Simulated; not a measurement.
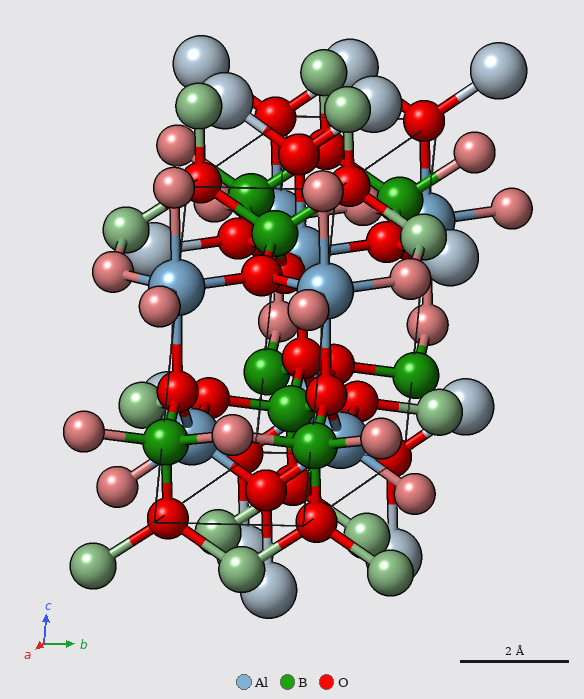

We look at a ball-and-stick model of the crystal slightly off an axis. Atoms at the boundary of the conventional unit cell (the box) are drawn once for each face, edge or corner they touch. Atoms of adjacent cells appear where they bond to atoms in the box, in fainter colours.

AlBO3, space group Cm (No. 8), a = 10.348 Å, b = 2.805 Å, c = 6.759 Å, α = 90.00°, β = 119.94°, γ = 90.00°. The structure comes from a structure type filled with these elements by a generator (whether the compound takes this form wasn't checked). Earlier steps of the study, as a rule a relaxation of our own, may have changed the cell and positions, so they can lie some per cent off the listed ones. It was run through an electronic-structure code as a DFT input.

This one geometry was computed with an electronic-structure code (DFT, plane waves, PAW) at four levels of theory: PBE, r2SCAN, HSE06 and PBE0. It was relaxed beforehand with r2SCAN.

Which level gives the highest pressure at this volume, and what does that say about its equilibrium volume?

Answer. Highest: PBE (6.3 GPa), which points to the largest equilibrium volume. Lowest, with the smallest volume: HSE06 (-1.2 GPa) and PBE0 (-1.3 GPa). Levels within 0.5 GPa of each other can't be told apart.

How does the band gap change with the level of theory?

Answer. PBE: a gap of 4.43 eV, indirect, though the smallest direct gap is only 8 meV larger; r2SCAN: a gap of 5.06 eV, indirect, though the smallest direct gap is only 8 meV larger; HSE06: a gap of 6.16 eV, indirect, though the smallest direct gap is only 9 meV larger; PBE0: a gap of 6.92 eV, indirect, though the smallest direct gap is only 8 meV larger.

Collect the results in a table.

Answer.
| level | cutoff (eV) | k-mesh of the run's cell | gap (eV) | pressure (GPa) |
| --- | --- | --- | --- | --- |
| PBE | 420 | 10×10×4 | 4.43 | 6.3 |
| r2SCAN | 500 | 10×10×4 | 5.06 | 0.0 |
| HSE06 | 420 | 6×6×4 | 6.16 | -1.2 |
| PBE0 | 420 | 6×6×4 | 6.92 | -1.3 |

Gaps are taken on the k-mesh, the band path or extra points of each run.

Wall-clock times with 10 atoms in the input: PBE band structure, 12 s; r2SCAN single point, 22 s; PBE0 single point, 2.8 min; HSE06 single point, 2.9 min. They ran on 4 threads of Arm Neoverse V2. Launch command: `dft run input.yaml --threads 4 --pin off --max-ram 6451MiB --backend cpu --events-out ev --progress --plain --runs-dir out`. The times give a sense of scale, and aren't a controlled comparison. The hosts were shared, so the times are rough. The program was a development build.
